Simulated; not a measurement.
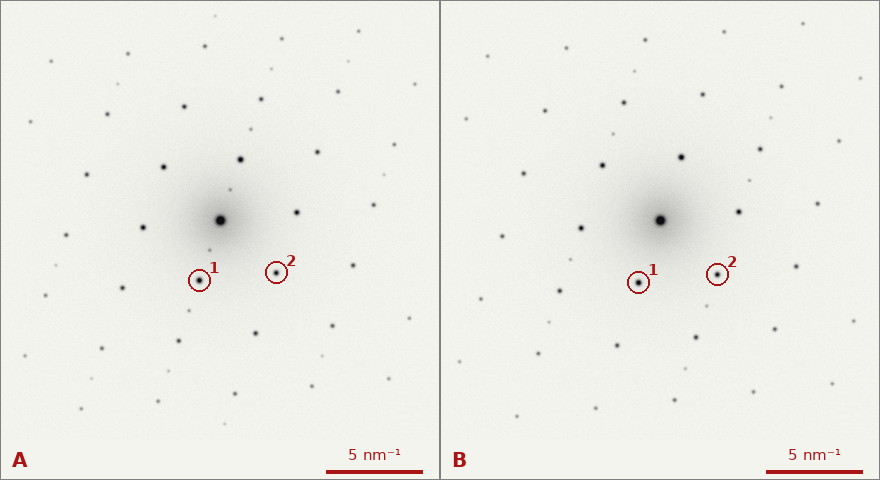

Kinematic electron diffraction patterns (200 kV, B = 0.5 Å², same scale) along [110] of the run's own cell, for the start and the end of one relaxation of HCl with the program, DFT PBE, scalar-relativistic, plane waves, PAW. k mesh 4×8×4. The start is a generated model structure, and the relaxation ends in the nearest stationary point of its symmetry, not necessarily the ground state. Spot 1 is 0 0 -2 and spot 2 is -1 1 -1 in both.

Start structure:

```yaml
crystal:
  lattice:
    - [5.82499, 0.00000, 0.00000]
    - [0.00000, 2.98486, 0.00000]
    - [0.00000, 0.00000, 5.77026]
  atoms:
    - { symbol: H, position: [0.75000, 0.00000, 0.33043] }
    - { symbol: H, position: [0.25000, 0.00000, 0.66957] }
    - { symbol: Cl, position: [0.75000, 0.50000, 0.24459] }
    - { symbol: Cl, position: [0.25000, 0.50000, 0.75541] }
```

Which pattern belongs to the start structure, and which to the relaxed one?

B is the start: its cell gives d(1) = 2.885 Å, d(2) = 2.413 Å and an angle of 65.3°. A is the relaxed structure, with d(1) = 2.995 Å (+3.8 %), d(2) = 2.476 Å (+2.6 %) and 65.6°.

Name reflections whose intensity changes strongly on relaxation.

0 0 3 comes into sight.

Summarise the relaxation behind the change.

The volume changed by +17.9 % to 29.57 Å³ an atom; with the mean shift removed, the atoms moved by up to 0.07 Å relative to the cell; the space group stayed Pmma (No. 51); the free energy fell by 2.9 meV an atom. Relaxed cell: a = 6.620 Å, b = 2.982 Å, c = 5.991 Å, α = 90.00°, β = 90.00°, γ = 90.00°.

The PBE cell relaxation behind this (4 atoms in its input) took 38 s of wall time on one thread of Arm Neoverse V1, with a peak memory of 0.36 GiB. Command: `dft run input.yaml --threads 1 --pin off --max-ram 2560MiB --backend cpu --events-out ev --progress --plain --runs-dir out`. The host was shared with other jobs. The program was a development build.
